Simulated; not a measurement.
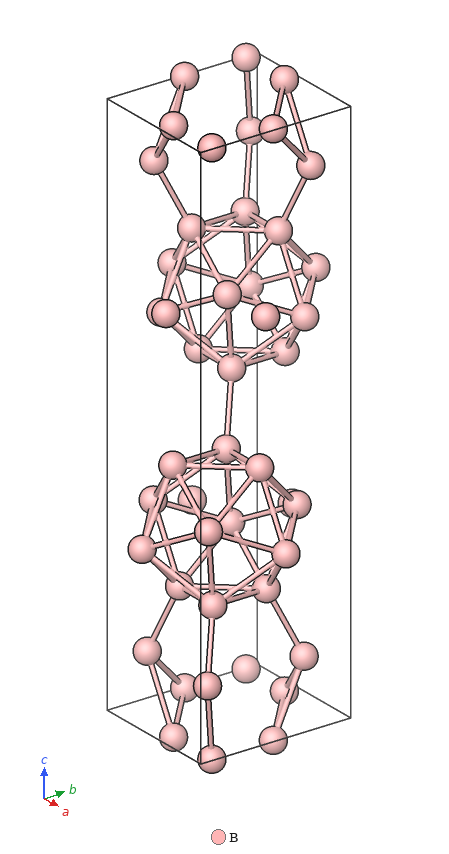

This ball-and-stick model is shown slightly off an axis. The parallelepiped is the conventional unit cell. Cell: a = 4.899 Å, b = 4.899 Å, c = 12.545 Å, α = 90.00°, β = 90.00°, γ = 120.00°.

State composition, symmetry and coordination.

The element is boron. Space group: R-3m (No. 166). Lattice: rhombohedral (trigonal R). The cell holds 36 atoms. Counting atoms within bonding range gives coordination numbers of B 5 to 6 (mean 5.5).

Starting structure: a structure as deposited in the Crystallography Open Database. Earlier steps of the study may have refined or changed the cell and positions. The program was used for an electronic-structure calculation on it.
